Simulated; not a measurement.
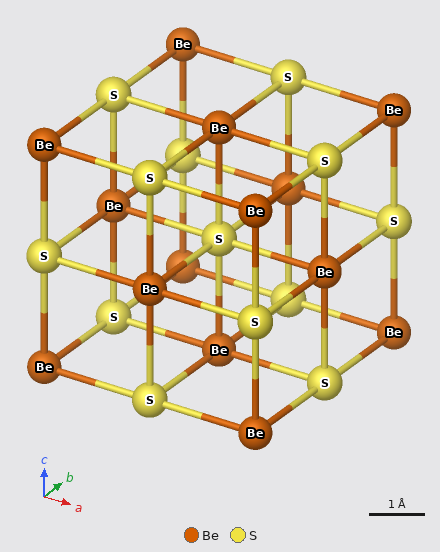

The starting point is solid BeS (built on the rocksalt type) at its r2SCAN-relaxed geometry. Style: ball-and-stick. Shown: the conventional cell (4 times the calculation's cell), from a free direction. Lengths and directions refer to the drawn axes.

Theory: DFT, PBE, plane waves, PAW. (plane-wave cutoff 420 eV; k-point mesh 10 × 10 × 10; occupations fermi dirac; smearing width 0.02 eV; no spin polarisation)

Change: The cell is strained by −0.5 % along c and +0.5 % across it (volume +0.5 %). The atoms and the free axis were relaxed with r2SCAN under that strain, and this is a single point on that geometry.

The input:
```yaml
crystal:
  lattice:
    - [0.0, 2.3288836809, 2.3065723679]
    - [2.3288836809, 0.0, 2.3065723679]
    - [2.3288836809, 2.3288836809, 0.0]
  atoms:
    - { symbol: Be, position: [0.0, 0.0, 0.0] }
    - { symbol: S, position: [0.5, 0.5, 0.5] }
kpoints:
  mp_grid: { grid: [10, 10, 10] }
  band_path:
    path:
      - [0.0, 0.0, 0.0]
      - [0.5, 0.0, 0.5]
      - [0.625, 0.25, 0.625]
      - [0.375, 0.375, 0.75]
      - [0.5, 0.5, 0.5]
      - [0.5, 0.25, 0.75]
      - [0.15, 0.15, 0.3]
    npoints: 1
hamiltonian:
  xc: pbe
scf:
  occupations: { method: fermi_dirac, width: 0.02 }
  n_extra_bands: 4
output:
  forces: true
  stress: true
  eigenvalues: true
```

> Predict the response.

The energy changes by less than 1 meV per atom. Pressure: −0.4 GPa before, −0.9 GPa after. The principal stresses (compression positive) are −0.3 GPa along c and −1.2 GPa across it. All forces vanish by symmetry. Near-neighbour distances before and after: Be–S 2.317 → 2.307 to 2.329 Å. The space group (tolerance 0.01 Å) goes from Fm-3m (No. 225) to I4/mmm (No. 139).

Timing: of two timed runs behind this (PBE single point; inputs of 2 atoms), the shorter took 1.1 s of wall time and the longer 1.2 s, on 2 threads (processor not recorded). The program was a development build.
